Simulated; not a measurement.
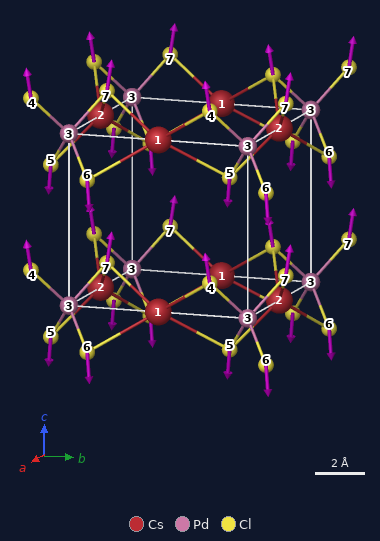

A relaxation of a crystal of Cs$_{2}$PdCl$_{4}$ (built on the Cu2WS4-111 type type). The starting structure is drawn; purple arrows show the displacements (the part carried along by the change of the cell is left out), magnified 5 times.

A ball-and-stick model of the cell of the calculation, seen slightly off an axis.

Level of theory: DFT, r2SCAN+rVV10, plane waves, PAW. Settings: plane-wave cutoff 500 eV; k-point mesh 4 × 4 × 4; occupations fermi dirac; smearing width 0.03 eV; no spin polarisation; cell and atoms relaxed; force threshold 0.01 eV/Å; at most 120 steps.

**Which element moves most?**

Chlorine: up to 0.26 Å, against 0.00 Å for caesium.

**What did the optimiser do to the structure, and how much energy did it gain?**

The largest moves relative to the cell, 0.26 Å, are those of Cl4, Cl5, Cl6 and Cl7. Cl4 goes roughly along +c. Cs and Pd stay in place. Cell: a = b 7.751 → 7.880 Å (+1.7 %), c 7.182 → 5.890 Å (−18.0 %). Volume −15.2 %. Near-neighbour distances that change, for instance: Pd3–Cl4 2.369 → 2.401 Å, Cs1–Cl4 3.345 → 3.359 Å. Bond angles that change, for instance: Cl4–Pd3–Cl7 93.3° → 96.8°, Cs1–Cl4–Cs2 110.0° → 112.1°. The space group stays P-42m (No. 111). After 8 accepted moves (9 points after the start) the energy has fallen by 90.2 meV per cell of the calculation. The largest force component goes from 0.21 to 0.0017 eV/Å. The pressure goes from 0.37 to −0.01 GPa. The SCF was repeated once at an unchanged geometry on a basis and grid sized afresh for the cell, which shifted the energy by 3.7 meV per cell of the calculation at most.

Timing: the r2SCAN+rVV10 relaxation behind this (7 atoms in its input) took 3.9 min on 4 threads of Arm Neoverse V2, with a peak memory of 1.8 GiB. Launch command: `dft run input.yaml --threads 4 --pin off --max-ram 4608MiB --backend cpu --events-out ev --progress --plain --runs-dir out`. The host was shared, so the time is rough. The program was a development build.
